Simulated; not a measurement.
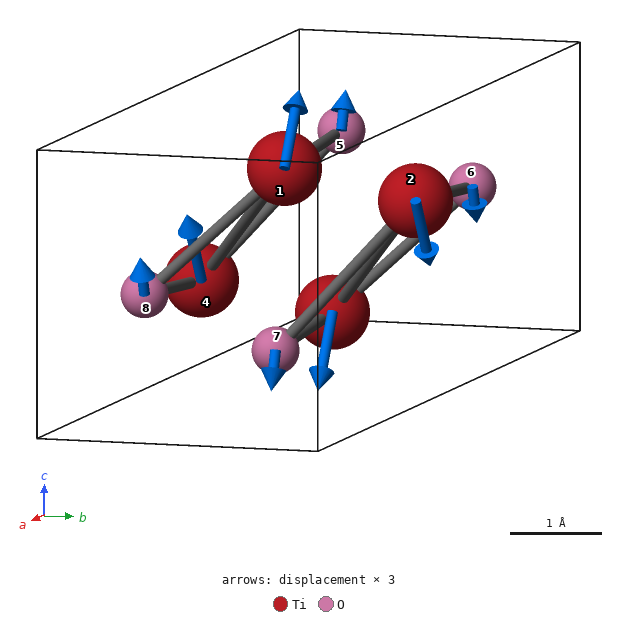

A relaxation of a crystal of TiO (a generated structure, set up in Pnma) (coarse preliminary run). The starting structure is drawn; blue arrows show the displacements (the part carried along by the change of the cell is left out), 3 times their true length.

The picture is a ball-and-stick view of the cell of the calculation, seen slightly off an axis.

Computed with an electronic-structure code, DFT PBE, scalar-relativistic, plane waves, PAW. Set-up: plane-wave cutoff 420 eV; k-point mesh 2 × 6 × 6; occupations gaussian; smearing width 0.1 eV; collinear spin; cell and atoms relaxed; force threshold 0.04 eV/Å; at most 70 steps.

Q: Which element moves most?

A: Titanium: up to 0.33 Å, against 0.16 Å for oxygen.

Q: What happened in the run?

A: The largest moves relative to the cell, 0.33 Å, are those of Ti atoms. By element the largest moves are Ti 0.33 Å, O 0.16 Å. The volume changes by −12.2 %, with a 9.689 → 10.583 Å (+9.2 %), b 3.266 → 2.826 Å (−13.5 %), c 3.236 → 3.007 Å (−7.1 %). Among the contacts that change: Ti–Ti 3.266 → 2.826 Å, O–Ti 2.395 → 2.074 Å, Ti–Ti 3.130 → 2.845 Å, Ti–Ti 3.236 → 3.007 Å. Bond angles that change, for instance: Ti–O–Ti 95.5° → 85.9°, Ti–O–Ti 92.9° → 84.1°, Ti–O–Ti 175.2° → 168.2°. The space group (tolerance 0.01 Å) goes from Pnma (No. 62) to Cmcm (No. 63). The energy falls by 344 meV per atom in 8 accepted moves (10 points after the start). Largest force component: 0.35 eV/Å at the start, 0.0094 eV/Å at the end. The pressure goes from −23.57 to 0.21 GPa. At 2 points the geometry stayed and the basis and grid were re-selected for the new cell (energy shift of 0.4 meV per atom at most each time). The program noted that the starting moments weren't kept.

Cost: the PBE cell relaxation behind this (8 atoms in its input) needed 4.4 min of wall time on one thread of Intel Xeon Platinum 8488C (Sapphire Rapids), with a peak memory of 0.54 GiB. Launch command: `dft run input.yaml --threads 1 --pin off --max-ram 2560MiB --backend cpu --events-out ev --progress --plain --runs-dir out`. The host was shared, and the program was a development build.
